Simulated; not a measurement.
## Single-point calculation of Si₆₄C₆₄ (part 2 of 2)

The same run, continued: Si₆₄C₆₄ (F-43m, 128 atoms in the cell); DFT, PBEsol, PAW, plane waves; cutoff 420 eV, 1×1×1 k-mesh, Fermi–Dirac smearing of 0.01 eV. The structure was built on a prototype by a generator.

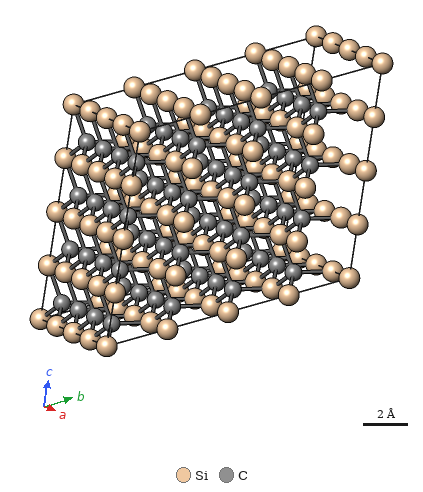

*The structure (ball-and-stick view of the cell of the calculation, seen slightly off an axis).*

## What the program printed, continued
```
--- Forces (eV/Å), atoms counted from 1 ---
  atom   1  Si    -0.01899861    -0.01900036    -0.01899569
  atom   2  Si    -0.01900450    -0.01899573    -0.01899661
  atom   3  Si    -0.01899363    -0.01899617    -0.01900248
  atom   4  Si    -0.01900706    -0.01899854    -0.01899680
  atom   5  Si    -0.01900081    -0.01899525    -0.01900158
  atom   6  Si    -0.01899750    -0.01899807    -0.01899822
  atom   7  Si    -0.01899962    -0.01900503    -0.01899779
  atom   8  Si    -0.01899647    -0.01900237    -0.01900260
  atom   9  Si    -0.01899708    -0.01899853    -0.01899509
  atom  10  Si    -0.01900167    -0.01900107    -0.01899696
  atom  11  Si    -0.01899596    -0.01899765    -0.01898977
  atom  12  Si    -0.01899819    -0.01899296    -0.01899746
  atom  13  Si    -0.01899395    -0.01899157    -0.01900303
  atom  14  Si    -0.01900502    -0.01899115    -0.01899035
  atom  15  Si    -0.01900298    -0.01899693    -0.01900282
  atom  16  Si    -0.01900090    -0.01899930    -0.01899750
  atom  17  Si    -0.01899494    -0.01899585    -0.01899310
  atom  18  Si    -0.01899831    -0.01900462    -0.01899509
  atom  19  Si    -0.01899413    -0.01899678    -0.01899881
  atom  20  Si    -0.01899983    -0.01899971    -0.01899760
  atom  21  Si    -0.01899513    -0.01900048    -0.01899717
  atom  22  Si    -0.01899520    -0.01899307    -0.01899898
  atom  23  Si    -0.01899128    -0.01899474    -0.01899999
  atom  24  Si    -0.01899676    -0.01899212    -0.01899713
  atom  25  Si    -0.01900175    -0.01899566    -0.01899942
  atom  26  Si    -0.01900145    -0.01900153    -0.01900683
  atom  27  Si    -0.01899520    -0.01899009    -0.01899731
  atom  28  Si    -0.01898947    -0.01899754    -0.01899749
  atom  29  Si    -0.01899760    -0.01900271    -0.01900002
  atom  30  Si    -0.01899221    -0.01899783    -0.01900091
  atom  31  Si    -0.01899040    -0.01900671    -0.01899395
  atom  32  Si    -0.01899745    -0.01899534    -0.01899182
  atom  33  Si    -0.01899588    -0.01899441    -0.01899715
  atom  34  Si    -0.01898820    -0.01899900    -0.01899789
  atom  35  Si    -0.01899247    -0.01899187    -0.01900150
  atom  36  Si    -0.01899795    -0.01899947    -0.01900053
  atom  37  Si    -0.01900257    -0.01899335    -0.01899551
  atom  38  Si    -0.01899423    -0.01900295    -0.01899881
  atom  39  Si    -0.01899725    -0.01900109    -0.01899651
  atom  40  Si    -0.01899447    -0.01899619    -0.01899590
  atom  41  Si    -0.01899647    -0.01900489    -0.01899839
  atom  42  Si    -0.01899338    -0.01900314    -0.01899248
  atom  43  Si    -0.01899614    -0.01900005    -0.01899072
  atom  44  Si    -0.01899154    -0.01899588    -0.01900016
  atom  45  Si    -0.01899265    -0.01899647    -0.01899945
  atom  46  Si    -0.01899879    -0.01898866    -0.01899605
  atom  47  Si    -0.01900218    -0.01899914    -0.01900022
  atom  48  Si    -0.01899670    -0.01899448    -0.01899882
  atom  49  Si    -0.01899862    -0.01899691    -0.01900302
  atom  50  Si    -0.01899510    -0.01900209    -0.01899087
  atom  51  Si    -0.01900496    -0.01899399    -0.01899758
  atom  52  Si    -0.01899824    -0.01900112    -0.01899391
  atom  53  Si    -0.01900078    -0.01899666    -0.01899178
  atom  54  Si    -0.01899936    -0.01899247    -0.01899502
  atom  55  Si    -0.01899597    -0.01899740    -0.01899374
  atom  56  Si    -0.01900454    -0.01899464    -0.01899987
  atom  57  Si    -0.01899783    -0.01899917    -0.01900051
  atom  58  Si    -0.01899791    -0.01899695    -0.01900380
  atom  59  Si    -0.01899983    -0.01899626    -0.01900200
  atom  60  Si    -0.01900135    -0.01899756    -0.01899133
  atom  61  Si    -0.01900356    -0.01900525    -0.01900610
  atom  62  Si    -0.01900099    -0.01899932    -0.01899959
  atom  63  Si    -0.01899738    -0.01900164    -0.01899343
  atom  64  Si    -0.01899771    -0.01899243    -0.01899698
  atom  65  C      0.01899764     0.01899763     0.01899629
  atom  66  C      0.01899818     0.01899985     0.01899622
  atom  67  C      0.01899807     0.01899624     0.01899719
  atom  68  C      0.01899468     0.01899723     0.01899783
  atom  69  C      0.01899509     0.01899850     0.01899597
  atom  70  C      0.01899694     0.01899783     0.01899842
  atom  71  C      0.01899458     0.01899594     0.01899705
  atom  72  C      0.01899653     0.01899464     0.01899850
  atom  73  C      0.01899870     0.01899470     0.01899566
  atom  74  C      0.01899816     0.01899489     0.01899694
  atom  75  C      0.01899605     0.01899390     0.01899613
  atom  76  C      0.01899751     0.01899344     0.01899863
  atom  77  C      0.01899704     0.01899797     0.01899449
  atom  78  C      0.01899461     0.01899944     0.01899691
  atom  79  C      0.01899551     0.01899721     0.01899370
  atom  80  C      0.01899470     0.01899532     0.01899325
  atom  81  C      0.01899467     0.01899735     0.01899797
  atom  82  C      0.01899801     0.01899628     0.01899559
  atom  83  C      0.01899593     0.01899579     0.01899599
  atom  84  C      0.01899651     0.01899610     0.01899699
  atom  85  C      0.01899864     0.01899364     0.01899693
  atom  86  C      0.01899713     0.01899730     0.01899474
  atom  87  C      0.01899859     0.01899434     0.01899532
  atom  88  C      0.01899840     0.01899657     0.01899778
  atom  89  C      0.01899478     0.01899717     0.01900042
  atom  90  C      0.01899717     0.01899882     0.01899480
  atom  91  C      0.01899464     0.01899748     0.01899385
  atom  92  C      0.01899797     0.01899744     0.01899900
  atom  93  C      0.01899703     0.01899604     0.01899606
  atom  94  C      0.01899510     0.01899683     0.01899544
  atom  95  C      0.01899837     0.01899617     0.01899904
  atom  96  C      0.01899386     0.01899853     0.01899598
  atom  97  C      0.01899613     0.01899704     0.01899494
  atom  98  C      0.01899768     0.01899777     0.01899587
  atom  99  C      0.01899737     0.01900071     0.01899641
  atom 100  C      0.01899456     0.01899647     0.01899568
  atom 101  C      0.01899642     0.01899873     0.01899602
  atom 102  C      0.01899806     0.01899688     0.01899529
  atom 103  C      0.01899525     0.01899517     0.01899597
  atom 104  C      0.01899247     0.01899731     0.01899525
  atom 105  C      0.01899868     0.01899667     0.01899652
  atom 106  C      0.01899718     0.01899396     0.01899603
  atom 107  C      0.01899844     0.01899520     0.01899750
  atom 108  C      0.01899806     0.01899961     0.01899901
  atom 109  C      0.01899582     0.01899483     0.01899574
  atom 110  C      0.01899756     0.01899390     0.01899791
  atom 111  C      0.01899353     0.01899688     0.01899827
  atom 112  C      0.01899668     0.01899581     0.01899804
  atom 113  C      0.01899763     0.01899571     0.01899403
  atom 114  C      0.01899661     0.01899495     0.01899729
  atom 115  C      0.01899534     0.01899672     0.01899536
  atom 116  C      0.01899877     0.01899472     0.01899710
  atom 117  C      0.01899511     0.01899390     0.01899700
  atom 118  C      0.01899493     0.01899580     0.01899651
  atom 119  C      0.01899787     0.01899452     0.01899595
  atom 120  C      0.01899402     0.01899803     0.01899520
  atom 121  C      0.01899761     0.01899559     0.01899633
  atom 122  C      0.01899695     0.01899574     0.01899620
  atom 123  C      0.01899856     0.01899860     0.01899523
  atom 124  C      0.01899686     0.01899896     0.01899653
  atom 125  C      0.01899686     0.01899625     0.01899741
  atom 126  C      0.01899675     0.01899629     0.01899945
  atom 127  C      0.01899532     0.01899789     0.01899707
  atom 128  C      0.01899553     0.01900014     0.01899692
  max |Σ_I F_I| component: 7.29e-5 eV/Å
--- Stress (GPa, compression-positive) ---
        0.201837      -0.506975      -0.506974
       -0.506975       0.201837      -0.506974
       -0.506974      -0.506974       0.201837
  P = ⅓ Tr σ = 0.2018 GPa (2.018 kbar)
--- Band table (eV) ---
  k-point 0: bands = ["-5.9073", "-5.2997", "-4.9020", "-4.9020", "-4.9020", "-4.6982", "-4.6982", "-4.6982", "-4.5139", "-4.5139", ... 174 levels left out ..., "6.7479", "6.7479", "6.7479", "6.7550", "6.7550", "6.7550", "7.0584", "7.0584", "7.0584", "7.1519", "7.1519", "7.1519", "7.1615", "7.1615", "7.1615", "7.1615", "7.1615", "7.1615", "7.2521", "7.2521", "7.2521", "7.2946", "7.2946", "7.2946", "7.5446", "7.5446", "7.5446", "7.8281", "7.8281",
      "7.8281", "7.8874", "7.8874", "7.8874", "7.8923", "7.8923", "7.8923", "8.0307", "8.0307", "8.0307", "8.0307", "8.0307", "8.0307", "8.0752", "8.0752", "8.0752", "8.2053", "8.2053", "8.2053", "8.2745", "8.2745", "8.2745", "8.4273", "8.4273", "8.5653", "8.5653", "8.5653", "8.6143", "8.6143", "8.6143", "8.6595", "8.6595", "8.8818", "8.8818", "8.8818", "8.9600", "8.9600", "8.9600", "9.0263", "9.0544",
      "9.0544", "9.4020", "9.4020", "10.9652", "10.9652", "10.9652", "12.2931", "12.2931", "12.2931", "12.9360", "12.9360", "12.9360", "13.0108", "13.0108", "13.0108", "13.1079", "13.1079", "13.1079", "13.1079", "13.1079", "13.1079", "13.2990", "13.2990", "13.2990", "13.6943", "13.6943", "13.6943", "13.6943", "13.6943", "13.6943", "13.8860", "13.8860", "13.8860", "13.9165", "13.9165", "13.9165", "14.1449", "14.1449", "14.1449", "14.2173",
      "14.2173", "14.2173", "14.3058", "14.3058", "14.3058", "14.3058", "14.3058", "14.3058", "14.8470", "14.9903", "14.9903", "14.9903", "14.9903", "14.9903", "14.9903", "14.9978", "14.9978", "14.9978", "15.1260", "15.3990", "15.3990", "15.3990", "15.5217", "15.5217", "15.5217", "15.5324", "15.5324", "15.5324", "15.5531", "15.5531", "15.5531", "15.6301", "15.7970", "16.0043", "16.0043", "16.0043", "16.2985", "16.2985", "16.2985", "16.3326",
      "16.3326", "16.3326", "16.3825", "16.3825", "16.3825", "16.6459", "16.6459", "16.7426", "16.7837", "16.7837", "16.8366", "16.8366", "16.8366", "16.9505", "16.9505", "16.9505", "17.0851", "17.0851", "17.1388", "17.1388", "17.1388", "17.2168", "17.2168", "17.2168", "17.2168", "17.2168", "17.2168", "17.2350", "17.2350", "17.2350", "17.2580", "17.2580", "17.2906", "17.2906", "17.2906", "17.2906", "17.2906", "17.2906", "17.3278", "17.3278",
      "17.3278", "17.3278", "17.3278", "17.3278", "17.4245", "17.4245", "17.4245", "17.4766", "17.4766", "17.4766", "17.7535"]
--- Löwdin populations: 128 sites ---
  site symbol       q [e]
     0     Si      2.9574
     1     Si      2.9574
     2     Si      2.9574
     3     Si      2.9574
     4     Si      2.9574
     5     Si      2.9574
     6     Si      2.9574
     7     Si      2.9574
     8     Si      2.9574
     9     Si      2.9574
    10     Si      2.9574
    11     Si      2.9574
    12     Si      2.9574
    13     Si      2.9574
    14     Si      2.9574
    15     Si      2.9574
    16     Si      2.9574
    17     Si      2.9574
    18     Si      2.9574
    19     Si      2.9574
    20     Si      2.9574
    21     Si      2.9574
    22     Si      2.9574
    23     Si      2.9574
    24     Si      2.9574
    25     Si      2.9574
    26     Si      2.9574
    27     Si      2.9574
    28     Si      2.9574
    29     Si      2.9574
    30     Si      2.9574
    31     Si      2.9574
    32     Si      2.9574
    33     Si      2.9574
    34     Si      2.9574
    35     Si      2.9574
    36     Si      2.9574
    37     Si      2.9574
    38     Si      2.9574
    39     Si      2.9574
    40     Si      2.9574
    41     Si      2.9574
    42     Si      2.9574
    43     Si      2.9574
    44     Si      2.9574
    45     Si      2.9574
    46     Si      2.9574
    47     Si      2.9574
    48     Si      2.9574
    49     Si      2.9574
    50     Si      2.9574
    51     Si      2.9574
    52     Si      2.9574
    53     Si      2.9574
    54     Si      2.9574
    55     Si      2.9574
    56     Si      2.9574
    57     Si      2.9574
    58     Si      2.9574
    59     Si      2.9574
    60     Si      2.9574
    61     Si      2.9574
    62     Si      2.9574
    63     Si      2.9574
    64      C      4.9662
    65      C      4.9662
    66      C      4.9662
    67      C      4.9662
    68      C      4.9662
    69      C      4.9662
    70      C      4.9662
    71      C      4.9662
    72      C      4.9662
    73      C      4.9662
    74      C      4.9662
    75      C      4.9662
    76      C      4.9662
    77      C      4.9662
    78      C      4.9662
    79      C      4.9662
    80      C      4.9662
    81      C      4.9662
    82      C      4.9662
    83      C      4.9662
    84      C      4.9662
    85      C      4.9662
    86      C      4.9662
    87      C      4.9662
    88      C      4.9662
    89      C      4.9662
    90      C      4.9662
    91      C      4.9662
    92      C      4.9662
    93      C      4.9662
    94      C      4.9662
    95      C      4.9662
    96      C      4.9662
    97      C      4.9662
    98      C      4.9662
    99      C      4.9662
   100      C      4.9662
   101      C      4.9662
   102      C      4.9662
   103      C      4.9662
   104      C      4.9662
   105      C      4.9662
   106      C      4.9662
   107      C      4.9662
   108      C      4.9662
   109      C      4.9662
   110      C      4.9662
   111      C      4.9662
   112      C      4.9662
   113      C      4.9662
   114      C      4.9662
   115      C      4.9662
   116      C      4.9662
   117      C      4.9662
   118      C      4.9662
   119      C      4.9662
   120      C      4.9662
   121      C      4.9662
   122      C      4.9662
   123      C      4.9662
   124      C      4.9662
   125      C      4.9662
   126      C      4.9662
   127      C      4.9662
  spilling = 0.009545 (of n_electrons = 512.000000)
```

## Summary

| quantity | value |
| --- | --- |
| outcome | converged |
| space group (tolerance 0.01 Å) | F-43m (216) |
| electrons treated | 512 |
| free energy | −55593.0845 eV |
| Fermi energy | 10.182 eV |
| pressure | 0.20 GPa |
| largest force (length of the vector) | 0.033 eV/Å |
| hardware | 7 CPU threads, shared host |
| wall time | 57 s (CPU time 6 min) |
| peak memory | 4.1 GiB |

## Notes

The k-point mesh may be coarse for a cell of this size, so the results may not be converged.
